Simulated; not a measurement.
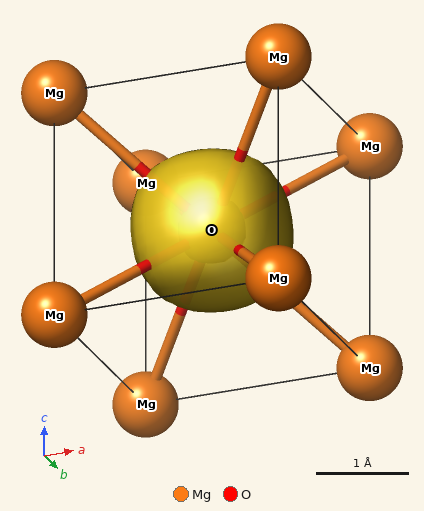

Figure. MgO. Isosurface of the ELF at 0.7 (yellow), seen at an oblique angle. Only the valence region is drawn (cores and ρ < 0.01 e/Å³ removed). Sticks mark near contacts.

Space group Pm-3m; started from the CsCl prototype, which need not be the ambient phase; changed on purpose from its base cell (hydrostatic strain +1.2%); computed pressure about −5 GPa in this cell.

These are results of an electronic-structure code, DFT, r2SCAN, plane waves, PAW, not measurements.

In a PAW calculation such maps are meaningful between the atoms, not at the nuclei.

Input

```
crystal:
  lattice:
    - [2.6556162495, 0.0, 0.0]
    - [0.0, 2.6556162495, 0.0]
    - [0.0, 0.0, 2.6556162495]
  atoms:
    - { symbol: Mg, position: [0.0, 0.0, 0.0] }
    - { symbol: O, position: [0.5, 0.5, 0.5] }
kpoints:
  mp_grid: { grid: [10, 10, 10] }
  band_path:
    path: [[0.0, 0.0, 0.0], [0.0, 0.5, 0.0], [0.5, 0.5, 0.0], [0.5, 0.5, 0.5]]
    npoints: 1
hamiltonian:
  xc: r2scan
scf:
  occupations: { method: fixed }
  n_extra_bands: 4
output:
  forces: true
  stress: true
  eigenvalues: true
  write_density: true
  write_potential: true
  elf: true
  volumetric_format: npy
```

Command:

```sh
dft run input.yaml --threads 4 --pin off --max-ram 3686MiB --backend cpu --events-out ev --progress --plain --runs-dir out
```

Below, planes, directions and counts refer to the conventional cell (a = 2.66 Å, b = 2.66 Å, c = 2.66 Å, α = 90.00°, β = 90.00°, γ = 90.00°).

Identify the bonds, lone pairs and shells in this picture.

Answer. The ELF exceeds this value in one region wrapped around O (its valence shell), counted in one cell of 2 atoms. Regions shared between cells count once. Profiles from the grid: Mg–O (2.30 Å): the ELF peaks at about 0.85 in the valence shell of O, 0.6 Å from its nucleus, and is about 0.35 at the midpoint: a closed-shell, largely ionic contact.

Time and hardware: the r2SCAN single point behind this (2 atoms in its input) took 0.54 s (wall time) on 4 threads (processor not recorded). The program was a development build.
